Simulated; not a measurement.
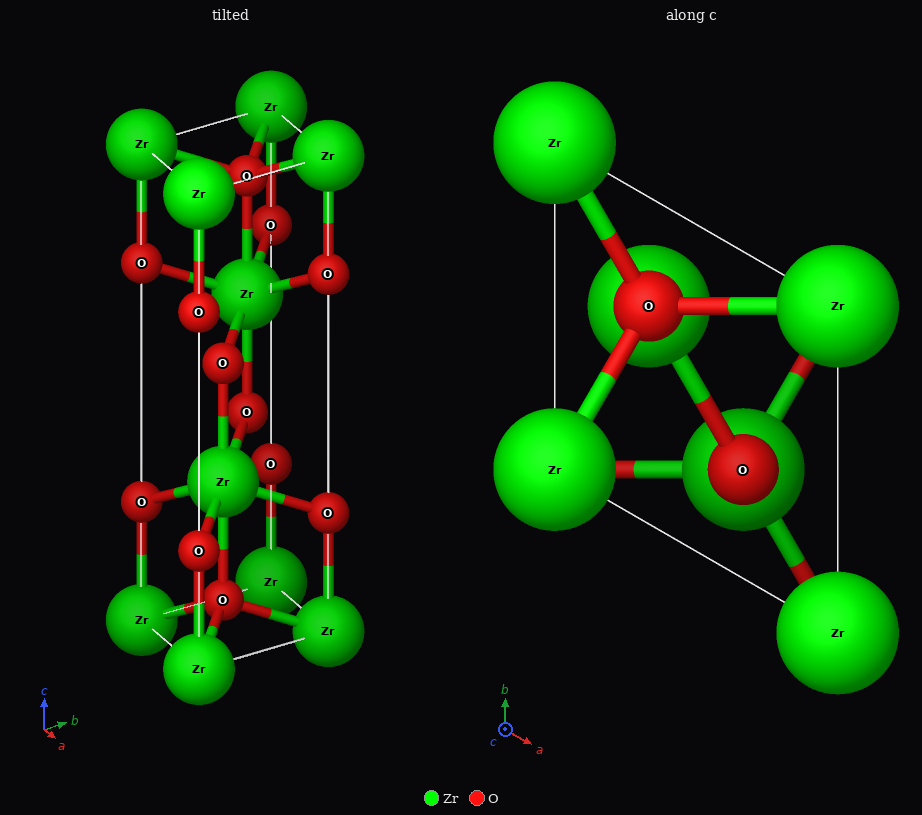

View slightly off an axis and along the c axis, drawn as a ball-and-stick model. The edges of the conventional unit cell are marked.

ZrO$_{2}$, space group R-3m (No. 166), a = 3.599 Å, b = 3.599 Å, c = 9.285 Å, α = 90.00°, β = 90.00°, γ = 120.00°. Its origin is a structure type filled with these elements by a generator (whether the compound takes this form wasn't checked). The cell was then strained or its atoms displaced on purpose. It went into a calculation with the program.

This one geometry was computed with an electronic-structure code (DFT, plane waves, PAW) at three levels of theory: r2SCAN, PBE and HSE06. It was relaxed with r2SCAN and then strained.

> Which level gives the highest pressure at this volume, and what does that say about its equilibrium volume?

Highest: PBE (-7.5 GPa), which points to the largest equilibrium volume. Lowest, with the smallest volume: HSE06 (-14.2 GPa). Levels within 0.5 GPa of each other can't be told apart.

> How does the band gap change with the level of theory?

PBE: a gap of 3.23 eV, indirect; r2SCAN: a gap of 3.74 eV, indirect; HSE06: a gap of 4.82 eV, indirect.

> Collect the results in a table.

| level | cutoff (eV) | k-mesh of the run's cell | gap (eV) | pressure (GPa) |
| --- | --- | --- | --- | --- |
| r2SCAN | 500 | 8×8×8 | 3.74 | -11.6 |
| PBE | 420 | 8×8×8 | 3.23 | -7.5 |
| HSE06 | 420 | 6×6×6 | 4.82 | -14.2 |

Gaps are taken on the k-mesh, the band path or extra points of each run.

Wall time of the runs with 3 atoms in the input: PBE single point, 0.81 s; r2SCAN single point, 1.5 s; HSE06 single point, 20 s. They ran on 4 threads (processor not recorded). Launch command: `dft run input.yaml --threads 4 --pin off --max-ram 3686MiB --backend cpu --events-out ev --progress --plain --runs-dir out`. Each time covers all that its run computed. The program was a development build.
